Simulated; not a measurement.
# How the conductance of Ir/LiH/Pd changes with thickness, part 3 of 6

Wanted: T(E), the conductance and its decay constant for Ir/LiH/Pd. The lower electrode is Ir fcc(111), the upper one Pd fcc(111); the barrier is LiH rock salt(111) (H and H faces). In the first transport cell, after relaxation, the nearest pair of electrode and barrier is Ir–H at 1.88 Å, at a slant, at the lower face and Pd–H at 1.81 Å, at a slant, at the upper one. All share a net of side 2.737 Å, which strains the lower electrode by +0.0 %, the upper one by -1.8 % and the barrier by -3.5 %, against typed lattice constants near PBE's. The first steps treat the bulk electrodes alone.

PBE DFT, plane waves, PAW files (the session's first sound run).

So far. Step 4 (Relaxation): The largest force component on a free atom ends at 0.020 eV/Å. The work functions of the outer faces are 5.45 and 5.26 eV.

### 5. The open system: T(E)

This step: PBE DFT, plane waves, PAW files; ballistic transmission by layer matching between semi-infinite leads.

System of this step: Ir/LiH/Pd. The cell holds 25 atoms: 8 Ir, 5 H, 4 Li and 8 Pd. Cell: a = 2.737 Å, b = 2.737 Å, c = 57.610 Å, α = 90.0°, β = 90.0°, γ = 120.0°. Regions: left electrode, 8 atoms (8 Ir); barrier, 9 atoms (5 H and 4 Li); right electrode, 8 atoms (8 Pd). Vacuum lies along c.

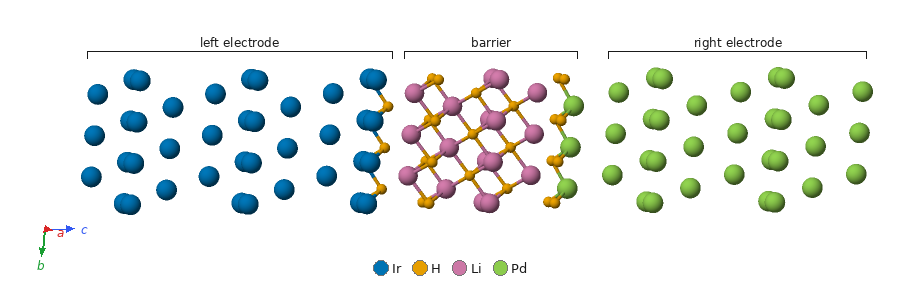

The cell of this step (iridium blue, hydrogen orange, lithium pink, palladium green). Bonds to atoms that aren't drawn are left out. 1×3×1 cells are drawn. Some periodic images of atoms are drawn too.

The relaxed core is set between ideal electrode layers (this cell holds 9 atomic planes between the electrodes; where that differs from the relaxed slab, whole periods were copied in or cut out without a new relaxation), which the solver continues as semi-infinite leads. A wide energy window on a coarse mesh (18×18) shows where the Fermi level lies against the barrier's bands; the projected density of states shows how far the metals' states reach in.

Contents of input.yaml:

```yaml
crystal:
  lattice:
    - [2.737, 0.0, 0.0]
    - [-1.3685, 2.3703115302, 0.0]
    - [0.0, 0.0, 57.609688992]
  atoms:
    - { symbol: Ir, position: [0.66666667, 0.33333333, 0.1215073388] }
    - { symbol: Ir, position: [0.0, 0.0, 0.1603227809] }
    - { symbol: Ir, position: [0.33333333, 0.66666667, 0.199138223] }
    - { symbol: Ir, position: [0.66666667, 0.33333333, 0.2379536651] }
    - { symbol: Ir, position: [0.0, 0.0, 0.2767691072] }
    - { symbol: Ir, position: [0.33333333, 0.66666667, 0.3155845493] }
    - { symbol: Ir, position: [0.66666667, 0.33333333, 0.3543999914] }
    - { symbol: Ir, position: [0.0, 0.0, 0.3941054917] }
    - { symbol: H, position: [0.33333333, 0.66666667, 0.4118931541] }
    - { symbol: Li, position: [0.66666667, 0.33333333, 0.4349182175] }
    - { symbol: H, position: [0.0, 0.0, 0.4557007529] }
    - { symbol: Li, position: [0.33333333, 0.66666667, 0.4757072398] }
    - { symbol: H, position: [0.66666667, 0.33333333, 0.4960104127] }
    - { symbol: Li, position: [0.0, 0.0, 0.5158222001] }
    - { symbol: H, position: [0.33333333, 0.66666667, 0.5363633038] }
    - { symbol: Li, position: [0.66666667, 0.33333333, 0.5564941092] }
    - { symbol: H, position: [0.0, 0.0, 0.5802999363] }
    - { symbol: Pd, position: [0.33333333, 0.66666667, 0.5956714826] }
    - { symbol: Pd, position: [0.66666667, 0.33333333, 0.6371204467] }
    - { symbol: Pd, position: [0.0, 0.0, 0.6773491491] }
    - { symbol: Pd, position: [0.33333333, 0.66666667, 0.7175778515] }
    - { symbol: Pd, position: [0.66666667, 0.33333333, 0.7578065539] }
    - { symbol: Pd, position: [0.0, 0.0, 0.7980352564] }
    - { symbol: Pd, position: [0.33333333, 0.66666667, 0.8382639588] }
    - { symbol: Pd, position: [0.66666667, 0.33333333, 0.8784926612] }
kpoints:
  mp_grid: { grid: [12, 12, 1] }
scf:
  occupations: { method: fermi_dirac, width: 0.1 }
  max_iter: 150
hamiltonian:
  xc: pbe
output:
  transmission:
    kmesh: [18, 18]
    e_range: [-2, 3]
    de: 0.1
    leads: [[3, 4], [21, 22]]
  dos: { projected: true, e_range: [-6, 5], de: 0.05 }
  write_potential: true
  write_density: true
  volumetric_format: npy
  elf: true
```

Run with:

```sh
> dft run input.yaml --threads 4 --pin off --max-ram 10240MiB --backend cpu --events-out ev --progress --plain --runs-dir out
```

Numbers of over 12 decimals in the logs are rounded to 6 here.

Output:

```text
[...]
Crystal: 25 atoms, lattice volume = 373.745 Å³
Basis set: ecut = 420 eV, 7327 PW (Γ)
Bands: 179, of which v1, the nominal top of the filled ones, is band 149 counted from 1 (148 counted from 0)
Symmetry: 6 space group operations
[...]
k-points: 19 of 144 (time reversal used)
[...]
SCF iter   1: F=—  HF=-152165.430527 eV  |F-HF|=—  |Δ(HF+E_count)|=         —  Δρ=1.50e-2  dr2=4.42e1  ethr=1.77e-3  ⟨swp⟩=6.6  Hψ=12876  notcnv=0  defer=80
[...]
SCF iter  12: F=-152165.241997 eV  HF=-152165.241997 eV  |F-HF|=3.04e-8  |Δ(HF+E_count)|=   1.08e-8  Δρ=1.25e-6  dr2=3.28e-8  ethr=3.37e-11  ⟨swp⟩=11.1  Hψ=9978  notcnv=0
SCF 1 converged in 12 iterations: F = -152165.241997 eV  dr2 = 3.28e-8
[...]
transmission: 202 of 1998 steps passed
transmission: 402 of 1998 steps passed
[...]
transmission: 1998 of 1998 steps passed
WARN: The output density's exchange-correlation potential varies sharply where the density is thin. Do not read a vacuum level from v_tot or v_xc, or from such a field of the output density. On a cell that repeats whose density bears no net charge and no dipole along the vacuum's axis use v_es (v_loc + v_h of the components); under efield.dipole_correction with no amplitude use v_es + v_field, which holds any externa [...]
SCF converged after 12 iterations
Free energy (F): -152165.241997 eV
[...]
Internal energy: -152164.539143 eV  (E = F + TS)
E sigma→0 (E₀):  -152164.890570 eV
Entropy (-TS):   -0.702854 eV (-28.114 meV/atom)
Fermi energy:    13.482841 eV
[...]
--- Band table (eV; the first three rows and the last of 19) ---
  k-point 0: bands = [... 145 lower, 12.3755, 12.4453, 12.4453, 12.5825, 12.5825, 12.6708, 12.6708, 12.9601, ... 26 higher]
  k-point 1: bands = [... 145 lower, 12.3888, 12.4583, 12.4614, 12.5352, 12.5583, 12.6506, 12.6767, 12.7655, ... 26 higher]
  k-point 2: bands = [... 145 lower, 12.2379, 12.4269, 12.4532, 12.4728, 12.5194, 12.6775, 12.7402, 12.9670, ... 26 higher]
  k-point 18: bands = [... 145 lower, 13.6797, 13.7012, 13.7451, 13.9834, 14.0110, 14.0317, 14.8815, 15.1965, ... 26 higher]
--- Transmission ---
  basis      : 55 plane waves across, 54 finite elements along
  points     : 37, standing for a mesh of 18 x 18
  energies   : 51 from -2.000000 to 3.000000 eV about the Fermi level, 0.100000 eV apart; the leads are filled to 0.000000 eV, and channels, transmission and decay are at 0.000000 eV
  crystal 0  : Ir1, at the sites [3, 4], period 2.2361 Å, over 15.65 Å; its Hamiltonian steps by up to 10.2 meV
    offset         : up to 0.0000 Å between an atom of the period and one for which it stands
    channels       : 1.524691e0 a spin
    conductance    : none, the energies end too early or step too widely for 300 K: set another output.transmission.e_range or a lower de, or, where they end at an eighth of basis.ecutwfc, a higher one
    slowest decay  : 0.0374 /Å at (0.3889, 0.2222)
  crystal 1  : Pd1, at the sites [21, 22], period 2.3176 Å, over 16.22 Å; its Hamiltonian steps by up to 8.8 meV
[...]
channels       : 1.141975e0 a spin
[...]
slowest decay  : 0.0417 /Å at (0.3333, 0.2778)
  junction   : crystal 0 to crystal 1, 14.13 to 41.80 Å
    transmission   : 6.103951e-3 a spin
[...]
```

It took 2 min on 4 threads of Arm Neoverse V1, shared host; peak memory 2.4 GiB; 7.8 min of CPU time.

This step gave:

* free energy: -152165.2420 eV
* Fermi energy: 13.48 eV
* level to which the leads are filled: 0 eV from the Fermi level
* transmission at the Fermi level (a spin, zone mean): 0.006104
* channels of the lower lead: 1.525
* channels of the upper lead: 1.142
* potential step in the lower lead: 10.2 meV
* potential step in the upper lead: 8.8 meV

One spin. Table of transmission, zone mean by energy, zero at the Fermi level:

| energy (eV) | transmission, zone mean |
| --- | --- |
| -2.00 | 0.00708 |
| -1.70 | 0.00424 |
| -1.40 | 0.00365 |
| -1.10 | 0.00515 |
| -0.80 | 0.00576 |
| -0.50 | 0.00688 |
| -0.20 | 0.00705 |
| 0.00 | 0.00610 |
| 0.10 | 0.00344 |
| 0.40 | 0.00109 |
| 0.60 | 0.00179 |
| 0.90 | 0.00568 |
| 1.20 | 0.0400 |
| 1.50 | 0.0693 |
| 1.80 | 0.128 |
| 2.10 | 0.189 |
| 2.40 | 0.257 |
| 2.70 | 0.320 |
| 3.00 | 0.362 |

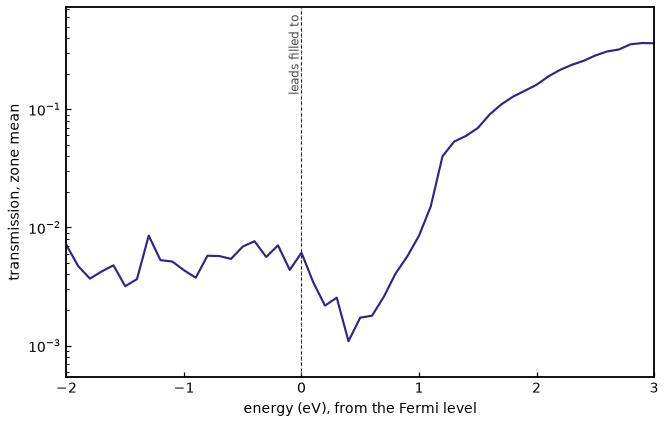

Transmission, zone mean against energy.

One spin. Table of open channels, zone mean by energy, zero at the Fermi level:

```
energy (eV)  lower lead  upper lead
      -2.00        1.62        1.83
      -1.70        1.72        1.90
      -1.40        1.75        1.85
      -1.10        1.48        1.91
      -0.80         1.5        1.85
      -0.50        1.65        1.76
      -0.20        1.45        1.78
       0.00        1.52        1.14
       0.10        1.69       0.892
       0.40        1.77       0.485
       0.60        2.01       0.522
       0.90        1.75       0.574
       1.20        1.05       0.620
       1.50       0.676       0.657
       1.80       0.815       0.694
       2.10       0.759       0.731
       2.40       0.741        0.75
       2.70       0.796       0.787
       3.00       0.833       0.787
```

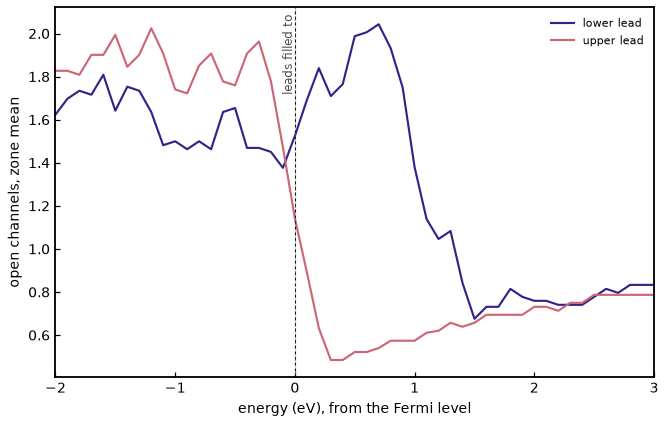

Open channels, zone mean, plotted against energy.

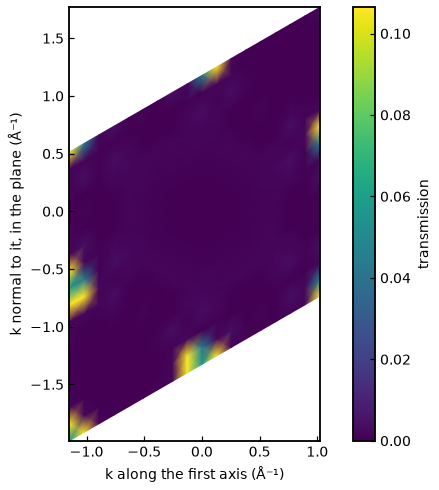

Transmission over k1 and k2. At 0.0000 eV from the Fermi level.

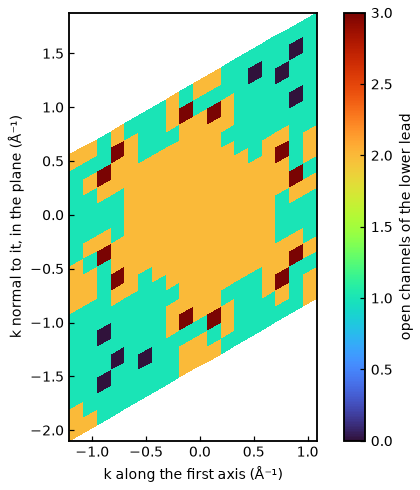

Open channels of the lower lead over k1 and k2. At 0.0000 eV from the Fermi level.

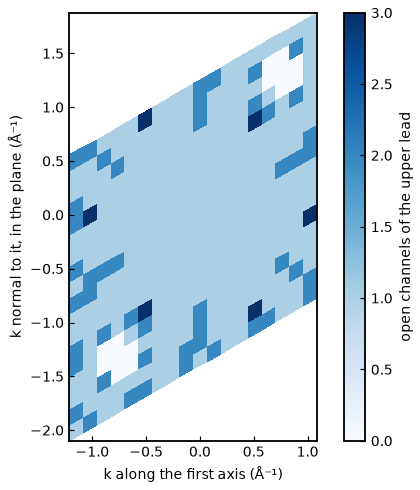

Open channels of the upper lead over k1 and k2. At 0.0000 eV from the Fermi level.

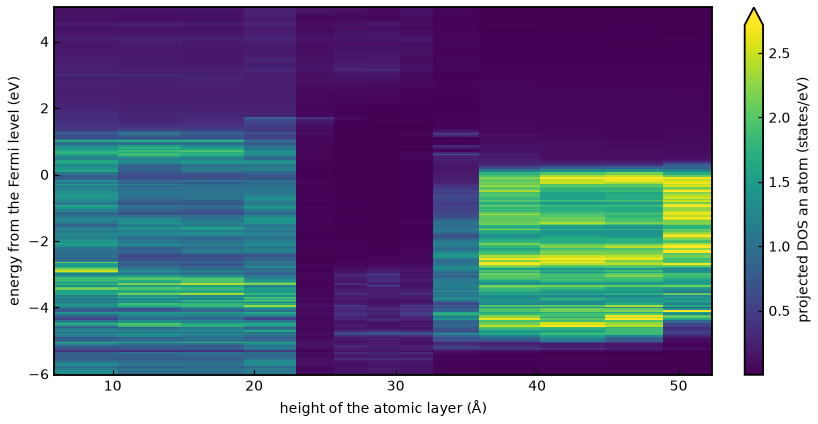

Projected DOS an atom over height of the atomic layer and energy from the Fermi level. Layers: Ir Ir Ir Ir Ir Ir Ir Ir H Li H Li H Li H Li H Pd Pd Pd Pd Pd Pd Pd Pd; projections on atoms miss part of the total, and the computed bands can run out at the top of the range; a column is the mean of 2 neighbouring layers, the last of those left over.

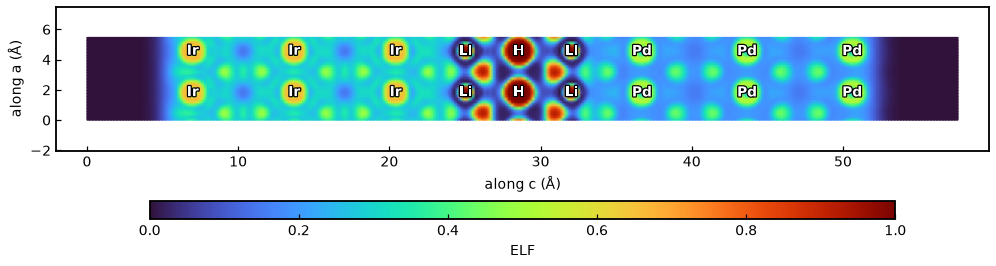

ELF in the ca plane at fractional y = 0.333, with atoms of Ir and Li and H and Pd within 0.2 Å of it. It is the smooth field of the valence electrons, not physical close to the nuclei.

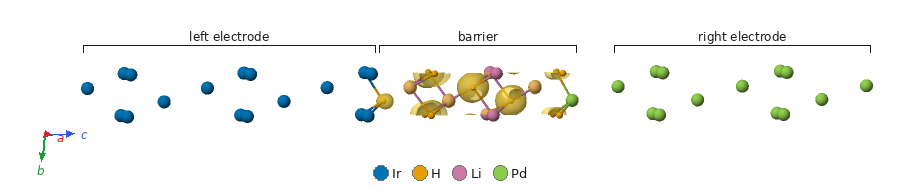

Surface of ELF = 0.85. Bonds to atoms that aren't drawn are left out.

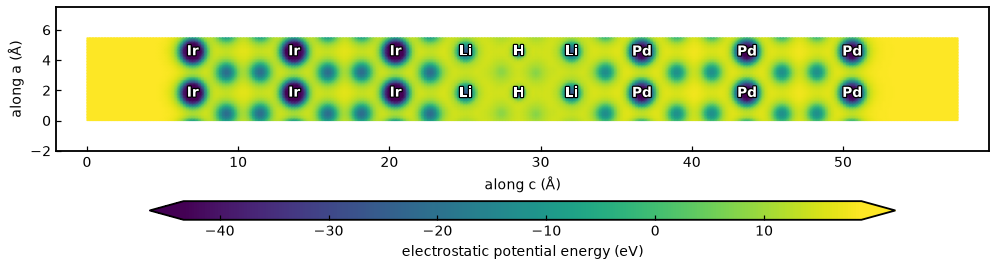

Electrostatic potential energy in the ca plane at fractional y = 0.333, with atoms of Ir and Li and H and Pd within 0.2 Å of it. With pseudopotentials it is smooth inside the atoms' cores, unlike the true potential.

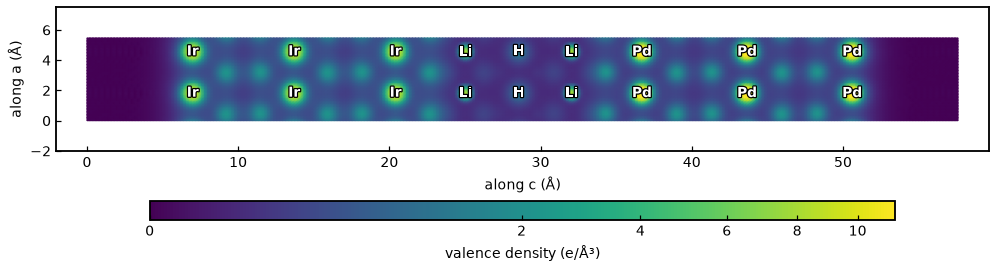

Valence density in the ca plane at fractional y = 0.333, with atoms of Ir and Li and H and Pd within 0.2 Å of it. It is the smooth field of the valence electrons, not physical close to the nuclei. The colour scale is stretched toward low values.

At the Fermi level the transmission is 0.0061, as a zone mean for one spin on this coarse mesh. At the Fermi level the layers of this cell's barrier hold from 0.0020 to 0.083 states an eV and atom. In the worse lead the potential repeats within 10 meV, which the program lets pass.

(Part 3 of 6 ends here.)

[Logs are printed without paths, hosts, clocks, repeated set-up lines and the standing remarks that a program may print on its own settings, such as how far it seeks lower states.]

[Hosts, paths, dates, database ids (printed as entryN), source tags and the programs' standing remarks are cut or masked in the printed files.]
